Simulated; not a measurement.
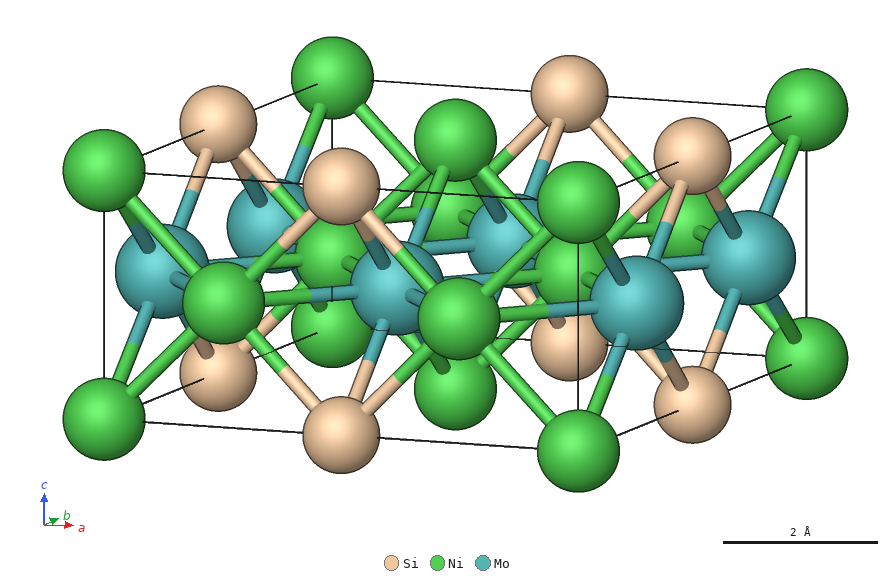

The crystal in a ball-and-stick representation, seen slightly off an axis. Lines trace the edges of the conventional unit cell. Cell: a = 6.67 Å, b = 7.90 Å, c = 3.29 Å, α = 90.00°, β = 90.00°, γ = 90.00°.

Origin of the cell: a random cell made by a generator, so it need not be a real form of the compound. Earlier steps of the study may have refined or changed the cell and positions. The program was used for an electronic-structure calculation on it.

Caption:

Answer. The structure is one of SiNi3Mo2. The structure has Cmmm (No. 65) symmetry and a base-centred orthorhombic lattice. Counting shared atoms by their share gives 2 Si, 6 Ni, 4 Mo, or 12 atoms. Within bonding distance, the neighbour counts come to Si 8, Ni 8 and Mo 8. Some metal-metal contacts may not be counted.

Results below were computed with an electronic-structure code, DFT PBE, scalar-relativistic, plane waves, PAW; the settings were E_cut = 420 eV, k-points about 0.16 Å⁻¹ apart, Gaussian smearing of 0.1 eV, no spin polarisation (a spin-restricted run, not always the ground state).

How large a gap does the method give, if there is one?

Answer. No gap: in this calculation bands cross the Fermi level.

Give the Bader charge of each element.

Answer. Si +0.10 e; Ni -0.41 to -0.30 e; Mo +0.50 e.

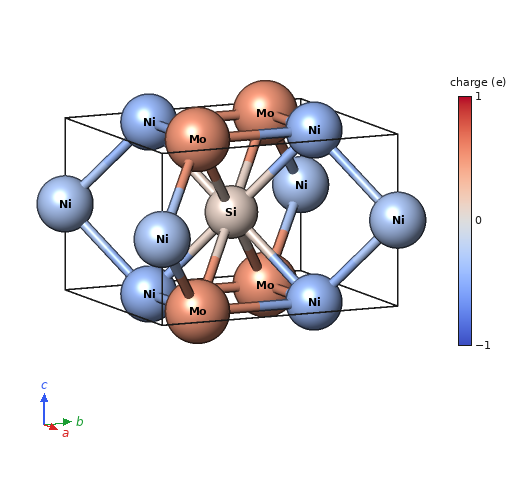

The atoms coloured by those charges. The run's cell of 6 atoms is drawn, so axes and origin can differ from the first picture.

Is this an equilibrium geometry for the method given?

Answer. Yes. All forces vanish to within 0.01 eV/Å. The pressure is 0.0 GPa, close to zero.

Run time: the PBE single point behind this (6 atoms in its input) took 36 s on 4 threads of Intel Xeon 6975P-C (Granite Rapids), with a peak memory of 1.1 GiB. The command was `dft run input.yaml --threads 4 --pin off --max-ram 8192MiB --backend cpu --events-out ev --progress --plain --runs-dir out`. The host was shared, and the program was a development build.
